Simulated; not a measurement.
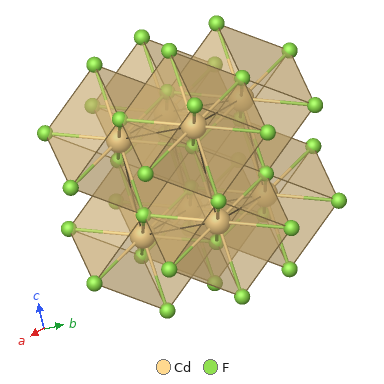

System: CdF₂, space group Fm-3m (No. 225) (cell built by us, not taken from a database). The picture shows the cell.

Starting cell:
```
CELL_PARAMETERS angstrom
0.00000 2.69208 2.69208
2.69208 0.00000 2.69208
2.69208 2.69208 0.00000
ATOMIC_POSITIONS crystal
Cd 0.00000 0.00000 0.00000
F 0.75000 0.75000 0.75000
F 0.25000 0.25000 0.25000
```

Method: Born effective charges by linear response at the zone centre, in units of the proton charge, Cartesian axes of the given cell; DFT, PBEsol, plane waves, PAW. Level: PBEsol, no spin polarisation.

| setting | value |
| --- | --- |
| periodic directions | 3 |
| potentials | PAW |
| wave cutoff | 420 eV |
| k mesh | 6×6×6 |

Describe the result: the mean Born effective charge of each atom. The cases: Cd; F 1; F 2.

The largest in size is that of Cd, 2.47 e, and the charges add up to 0.00 e. The charges are isotropic.

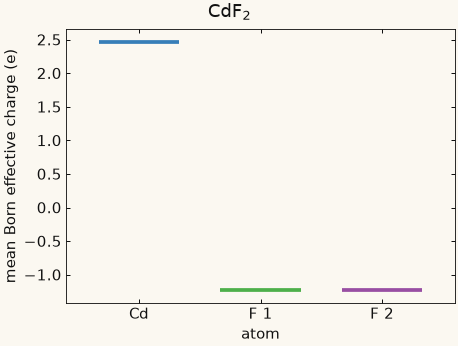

The PBEsol phonon run behind this took 23 s of wall time on 2 threads of AMD EPYC 7R13 (Zen 3), with a peak memory of 0.52 GiB. Command: `dft run input.yaml --threads 2 --pin off --max-ram 29491MiB --backend cpu --events-out ev --progress --plain --runs-dir out`. The host was shared with other jobs. The program was a development build.
